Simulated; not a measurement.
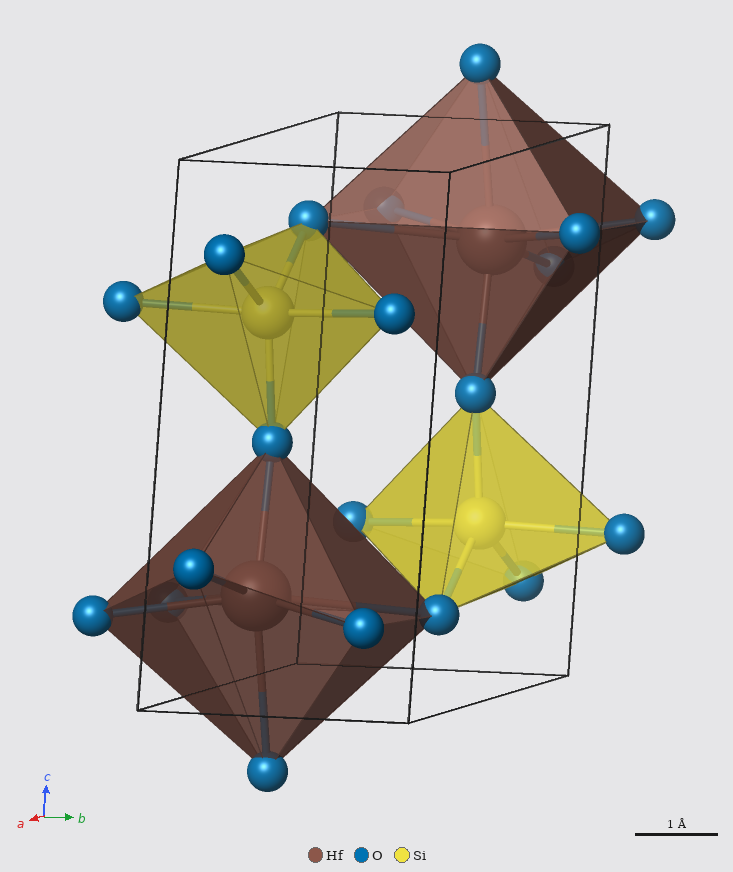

View slightly off an axis, drawn as a polyhedral model. The conventional unit cell is outlined; an atom on or near a face, edge or corner is repeated at each equivalent position. A few atoms beyond the faces are included.

HfSiO4, space group P2_1/m (No. 11), a = 5.351 Å, b = 3.580 Å, c = 6.809 Å, α = 90.00°, β = 101.72°, γ = 90.00°. The model was built from a structure type filled with these elements by a generator (whether the compound takes this form wasn't checked). Earlier steps of the study, as a rule a relaxation of our own, may have changed the cell and positions, so they can lie some per cent off the listed ones. The program was used for an electronic-structure calculation on it.

This one geometry was computed with an electronic-structure code (DFT, plane waves, PAW) at five levels of theory: r2SCAN, PBE0, PBE with spin-orbit coupling, PBE and HSE06. It was relaxed beforehand with r2SCAN.

Which level gives the highest pressure at this volume, and what does that say about its equilibrium volume?

Highest: PBE with spin-orbit coupling (6.4 GPa) and PBE (6.5 GPa), which points to the largest equilibrium volume. Lowest, with the smallest volume: r2SCAN (0.0 GPa), PBE0 (-0.3 GPa) and HSE06 (-0.3 GPa). Levels within 0.5 GPa of each other can't be told apart.

How does the band gap change with the level of theory?

PBE with spin-orbit coupling: a gap of 4.66 eV, indirect; PBE: a gap of 4.68 eV, indirect; r2SCAN: a gap of 5.21 eV, indirect; HSE06: a gap of 6.36 eV, indirect; PBE0: a gap of 7.13 eV, indirect.

Collect the results in a table.

| level | cutoff (eV) | k-mesh of the run's cell | gap (eV) | pressure (GPa) |
| --- | --- | --- | --- | --- |
| r2SCAN | 500 | 6×8×4 | 5.21 | 0.0 |
| PBE0 | 420 | 4×4×2 | 7.13 | -0.3 |
| PBE with spin-orbit coupling | 420 | 6×8×4 | 4.66 | 6.4 |
| PBE | 420 | 6×8×4 | 4.68 | 6.5 |
| HSE06 | 420 | 4×4×2 | 6.36 | -0.3 |

Gaps are taken on the k-mesh, the band path or extra points of each run.

Time and hardware: 5 timed runs behind this (inputs of 12 atoms) took 12 to 68 s of wall time each (median 25 s), on one NVIDIA H100 GPU, with 2 threads of AMD EPYC 7R13 (Zen 3). Among them: PBE band structure, 12 s; r2SCAN single point, 13 s; HSE06 single point, 63 s; PBE0 single point, 68 s. The times give a sense of scale, and aren't a controlled comparison. The hosts were shared with other jobs. The program was a development build.
